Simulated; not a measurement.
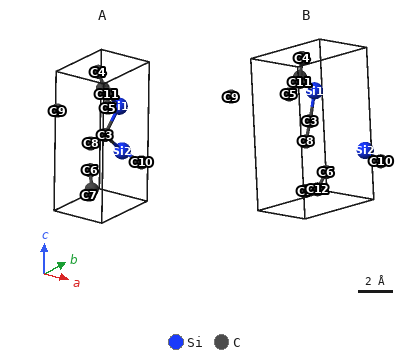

Two geometries of a crystal of SiC$_{5}$ (a generated structure, set up in P1) (coarse preliminary run), drawn at one scale. One is the start of a relaxation, the other its converged end. A ball-and-stick model of the cell of the calculation, seen from a free direction.

The calculation used DFT PBE, scalar-relativistic, plane waves, PAW. (plane-wave cutoff 420 eV; k-point mesh 4 × 4 × 2; occupations gaussian; smearing width 0.1 eV; no spin polarisation; cell and atoms relaxed; force threshold 0.04 eV/Å; at most 70 steps)

**Which of the two is the end point?**

Structure B is the relaxed one. Si1 moves most relative to the cell: 1.53 Å along [−2 −3 1]. Largest moves by element: Si 1.53 Å, C 1.44 Å. The volume changes by +25.4 %, with a 3.791 → 3.266 Å (−13.8 %), b 4.033 → 5.454 Å (+35.2 %), c 8.642 → 9.658 Å (+11.7 %), α 83.6° → 93.7°, β 88.9° → 89.6°, γ 89.9° → 73.6°. Among the contacts that change: Si1–C8 2.119 → 5.332 Å, Si2–C3 2.141 → 4.753 Å, Si1–Si2 2.979 → 5.570 Å, Si1–C5 2.360 → 2.867 Å. Bond angles that change, for instance: Si1–C9–C5 84.2° → 122.0°, Si1–C3–C8 136.4° → 174.2°, C10–Si2–C10 154.6° → 122.0°. The space group stays P1 (No. 1). After 25 accepted moves (32 points after the start) the energy has fallen by 244 meV per atom. Largest force component: 2.1 eV/Å at the start, 0.03 eV/Å at the end. Pressure: −0.55 GPa at the start and 0.04 GPa at the end. The line search rejected the trial steps at points 3, 10, 13, 28 of the run, counted from 0. The SCF was repeated 3 times at an unchanged geometry on a basis and grid sized afresh for the cell, which shifted the energy by 35.4 meV per atom at most. The run took 6.5 min on 1 thread of Intel(R) Xeon(R) Processor @ 2.70GHz (shared host), peak memory 0.43 GiB.

Limits of the set-up: the k-point mesh may be coarse for a cell with partly filled bands.
